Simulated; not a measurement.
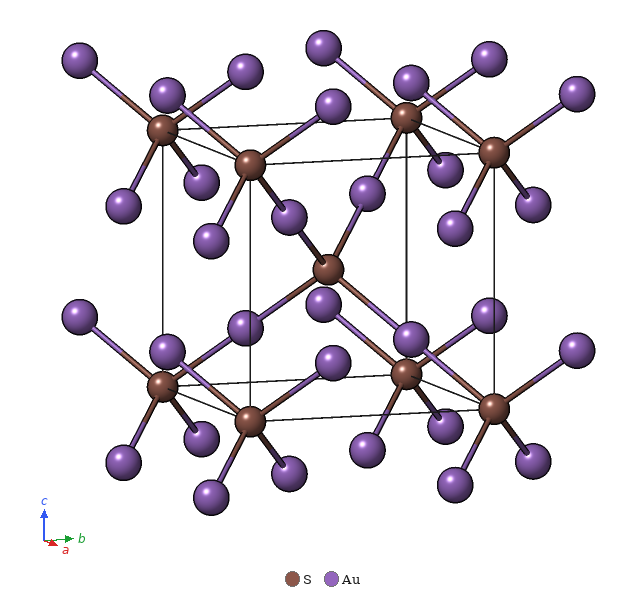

We look at a ball-and-stick model of the crystal slightly off an axis. The lines enclose the conventional unit cell; boundary atoms appear with their images. Atoms of adjacent cells appear where they bond to atoms in the box.

Au2S, cuprite (Cu₂O) type, space group Pn-3m (No. 224), a = 5.329 Å, b = 5.329 Å, c = 5.329 Å, α = 90.00°, β = 90.00°, γ = 90.00°. The model was built from a structure based on an entry of the Crystallography Open Database. Earlier steps of the study, as a rule a relaxation of our own, may have changed the cell and positions, so they can lie some per cent off the listed ones. It was run through an electronic-structure code as a DFT input.

This one geometry was computed with an electronic-structure code (DFT, plane waves, PAW) at four levels of theory: PBE, r2SCAN, HSE06 and LDA.

Which level gives the highest pressure at this volume, and what does that say about its equilibrium volume?

Highest: PBE (0.0 GPa), which points to the largest equilibrium volume. Lowest, with the smallest volume: LDA (-6.0 GPa). Levels within 0.5 GPa of each other can't be told apart.

How does the band gap change with the level of theory?

LDA: a gap of 1.88 eV, direct; PBE: a gap of 1.97 eV, direct; r2SCAN: a gap of 2.35 eV, direct; HSE06: a gap of 3.03 eV, direct.

Collect the results in a table.

| level | cutoff (eV) | k-mesh of the run's cell | gap (eV) | pressure (GPa) |
| --- | --- | --- | --- | --- |
| PBE | 420 | 6×6×6 | 1.97 | 0.0 |
| r2SCAN | 500 | 6×6×6 | 2.35 | -2.1 |
| HSE06 | 420 | 4×4×4 | 3.03 | -0.8 |
| LDA | 420 | 6×6×6 | 1.88 | -6.0 |

Gaps are taken on the k-mesh, the band path or extra points of each run.

Wall times with 6 atoms in the input: LDA single point, 91 s; PBE single point, 99 s; r2SCAN single point, 2.1 min; HSE06 single point, 15 min. They ran on one thread of Intel Xeon at 2.7 GHz. Launch command: `dft run input.yaml --threads 1 --pin off --max-ram 2560MiB --backend cpu --events-out ev --progress --plain --runs-dir out`. Each time covers all that its run computed. The hosts were shared with other jobs. The program was a development build.
